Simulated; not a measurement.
TaMn$_{2}$

Input file:

```
crystal:
  lattice:
    - [0.0, 2.8328796366, 2.8328796366]
    - [2.8328796366, 0.0, 2.8328796366]
    - [2.8328796366, 2.8328796366, 0.0]
  atoms:
    - { symbol: Ta, position: [0.75, 0.75, 0.75] }
    - { symbol: Mn, position: [0.0, 0.0, 0.0] }
    - { symbol: Mn, position: [0.25, 0.25, 0.25] }
basis:
  ecutwfc: 420
kpoints:
  mp_grid: { grid: [14, 14, 14] }
hamiltonian:
  xc: pbe
scf:
  occupations: { method: gaussian, width: 0.1 }
output:
  forces: true
  stress: true
  eigenvalues: true
  write_density: true
  write_potential: true
  elf: true
  volumetric_format: npy
relax:
  adjacent_minimum: "off"
  f_tol: 0.01
  max_steps: 80
  cell: { stress_tol: 0.05 }
```

Launched as:

```sh
dft run input.yaml --threads 4 --pin off --max-ram 8192MiB --backend cpu --events-out ev --progress --plain --runs-dir out
```

Below, planes, directions and counts refer to the conventional cell (a = 5.67 Å, b = 5.67 Å, c = 5.67 Å, α = 90.00°, β = 90.00°, γ = 90.00°).

The fields are those of the relaxed geometry.

Space group F-43m; a structure generated by program, which may or may not match a known phase; computed without spin polarisation.

Computed with an electronic-structure code, DFT PBE, scalar-relativistic, plane waves, PAW.

Q: Predict the valence pseudo-density and electron localisation function between the atoms.

A: Ta–Mn (2.45 Å): ρ is about 0.49 e/Å³ halfway; the ELF is about 0.30 at the midpoint.
Mn–Mn (2.45 Å): the density is about 0.41 e/Å³ at the midpoint; the ELF is about 0.30 at the midpoint.

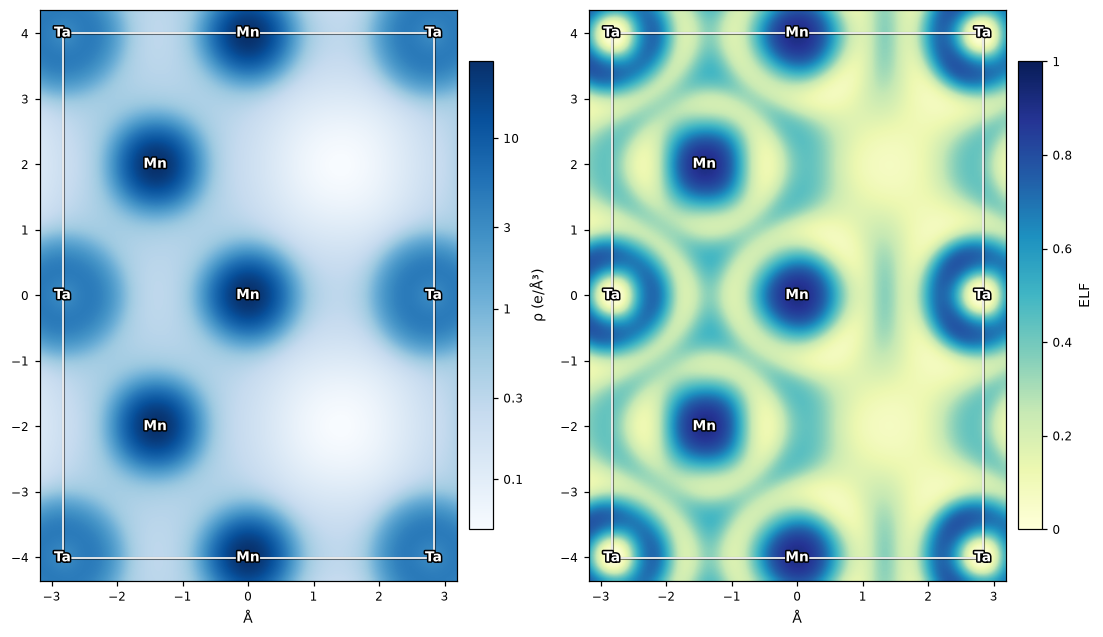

Computed valence pseudo-density and electron localisation function on the (101) plane of the conventional cell, in this order. 

The density is the valence pseudo-density of a PAW calculation; it isn't the true density close to the nuclei.

Cost: the PBE cell relaxation behind this (3 atoms in its input) took 8.5 s on 4 threads of Arm Neoverse V1, with a peak memory of 0.48 GiB. The host was shared, and the program was a development build.
